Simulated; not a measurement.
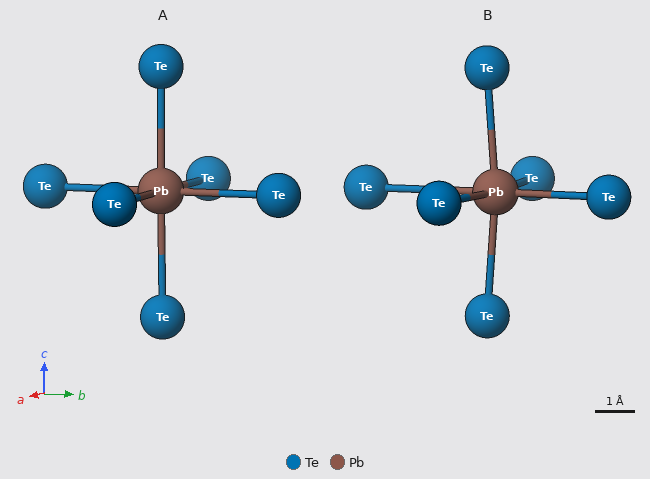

Two geometries of a defect cell of composition Te33Pb31, drawn at one scale. One is the start of a relaxation, the other its converged end. Style: ball-and-stick. Shown: the atoms within 4.2 Å of the atom that moves most (axes of the cell of the calculation (origin shifted)), slightly off an axis.

Level of theory: DFT, PBEsol, PAW, plane waves. Settings: plane-wave cutoff 420 eV; k-point mesh 1 × 1 × 1; mesh shifted by (0.25, 0.25, 0.25); no spin polarisation; atoms relaxed in a fixed cell; force threshold 0.03 eV/Å; at most 80 steps.

Which geometry has the lower energy?

Structure B is the relaxed one. A Pb atom moves most: 0.29 Å roughly along +b. By element the largest moves are Pb 0.29 Å, Te 0.28 Å. The cell stays as it was. Some distances before and after: Pb–Te 3.198 → 3.615 Å, Pb–Te 3.274 → 3.138 Å, Pb–Te 3.243 → 3.183 Å, Pb–Te 3.194 → 3.251 Å. Bond angles that change, for instance: Te–Pb–Te 179.1° → 169.7°, Te–Pb–Te 179.1° → 171.1°, Te–Pb–Te 89.0° → 95.2°. Over 10 geometry steps the energy falls by 0.269 eV per cell of the calculation. Largest force component: 0.2 eV/Å at the start, 0.029 eV/Å at the end.

Timing: the run behind this (64 atoms in its input, 2 SCF iterations) took 14 s of wall time on one NVIDIA GB200 GPU, with 8 threads of Arm Neoverse V2. The command was `dft run in.yaml --threads 8 --pin off --max-ram 118750MiB --runs-dir r --events-out ev --progress --plain --backend cuda --devices 0, --max-vram 170GiB`. The host was shared, and the program was a development build.
